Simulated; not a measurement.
# GeSe: what the fields show

```xyz
6
Lattice="-1.9835 3.4355 0.0000 3.9670 0.0000 0.0000 0.0000 0.0000 -10.5982" Properties=species:S:1:pos:R:3 pbc="T T T"
Ge    0.0000    0.0000  -10.5034
Ge    1.9835    1.1452   -6.9707
Ge    0.0000    2.2904   -3.4379
Se    0.0000    2.2904   -9.1492
Se    0.0000    0.0000   -5.6165
Se    1.9835    1.1452   -2.0838
```

Space group R3m; a generated structure, not necessarily the stable one.

Level of theory: DFT PBE+D3(BJ), scalar-relativistic, plane waves, PAW.

In a PAW calculation such maps are meaningful between the atoms, not at the nuclei.

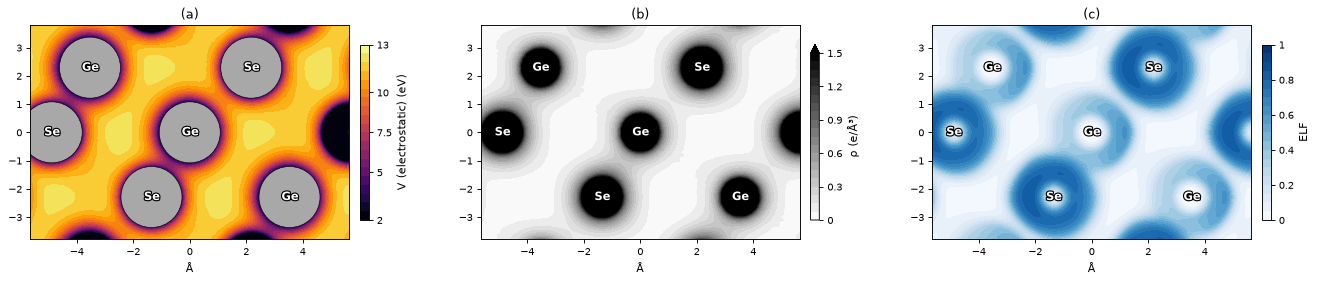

Figure 1. (a) electrostatic potential energy of an electron; (b) valence electron density; (c) ELF on the (110) plane of the conventional cell. Grey discs cover the atomic cores in the potential map.

**What does the map show?**

- Atoms in the plane: Ge and Se.
- Ge–Se (2.66 Å): ρ is about 0.38 e/Å³ halfway; the ELF is about 0.60 at the midpoint.
- Between the atoms the lowest density in this plane is 0.02 e/Å³.
- The ELF also peaks beside Se, away from the bonds: lone-pair regions.
- Outside the cores the potential energy rises away from the atoms and is highest about 2.4 Å from the nearest atoms; its zero is arbitrary.

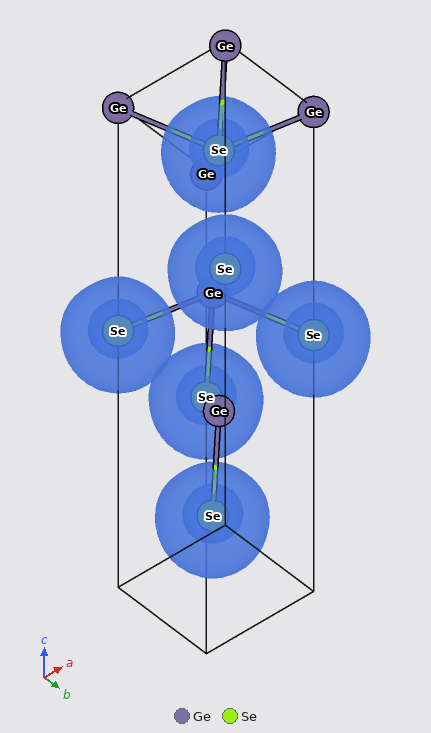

Figure 2. Isosurface of the electron localisation function at 0.7 (blue), seen at an oblique angle. Only the valence region is drawn (cores and ρ < 0.01 e/Å³ removed). Sticks mark near contacts.

**Identify the bonds, lone pairs and shells in this picture.**

The surface consists of three regions wrapped around Se (the valence shell of each), counted in one cell of 6 atoms. Any copies at cell faces, edges or corners count once.

**Does the calculation give a band gap?**

It is gapped, with a Kohn–Sham gap of 0.45 eV on the k-point mesh (the band edges may lie off the mesh, which would make the gap smaller).

Time and hardware: the PBE+D3(BJ) cell relaxation behind this (2 atoms in its input) took 6.2 min of wall time on one thread of Arm Neoverse N1, with a peak memory of 0.53 GiB. Launch command: `dft run input.yaml --threads 1 --pin off --max-ram 2560MiB --backend cpu --events-out ev --progress --plain --runs-dir out`. The host was shared with other jobs. The program was a development build.
